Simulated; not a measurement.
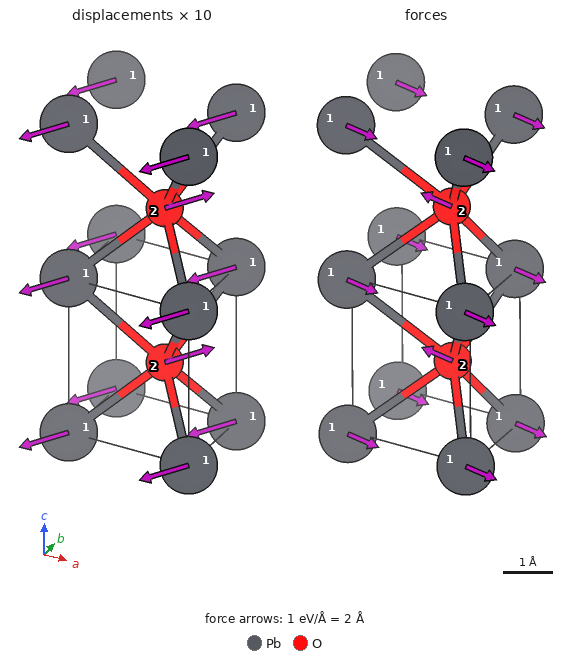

Left: solid PbO (built on the WC type), with purple arrows for the displacements applied to it (without the part that the change of the cell carries along). Right: the displaced structure with the computed forces. Besides, the cell is strained by +1.6 % along [1 2 −1], −0.2 % along [1 2 3], −1.8 % along a (volume −0.4 %). Style: ball-and-stick. Shown: the cell of the calculation, repeated 1 × 1 × 2 with one cell outlined, slightly off an axis.

All numbers below come from DFT r2SCAN, scalar-relativistic, plane waves, PAW. Settings: plane-wave cutoff 500 eV; k-point mesh 12 × 12 × 10; occupations gaussian; smearing width 0.05 eV; no spin polarisation.

**Where do the forces point?**

Atoms are displaced by 0.11 Å relative to the cell: O2 0.11 Å along [3 2 1], Pb1 0.11 Å along [−3 −2 −1]. No relaxation follows. The energy rises by 16.1 meV per atom. Pressure: 0.0 GPa before, 1.0 GPa after. The principal stresses (compression positive) are 2.4 GPa roughly along [3 1 1], 1.2 GPa roughly along [0 1 3], −0.6 GPa along [1 3 −1]. The largest forces, 0.36 eV/Å, act on Pb1 and O2; on O2 it points along [−3 −2 1]. The forces mostly point back along the displacements (cosine −0.73). Some distances before and after: O–Pb 2.610 → 2.465 to 2.790 Å. The space group (tolerance 0.01 Å) goes from P-6m2 (No. 187) to P1 (No. 1).

Wall time of the runs with 2 atoms in the input: r2SCAN single point, 33 s; r2SCAN elastic-constant run, 2.7 min. They ran on 2 threads of Arm Neoverse V2. Launch command: `dft run input.yaml --threads 2 --pin off --max-ram 2662MiB --backend cpu --events-out ev --progress --plain --runs-dir out`. The times give a sense of scale, and aren't a controlled comparison. The hosts were shared with other jobs. The program was a development build.
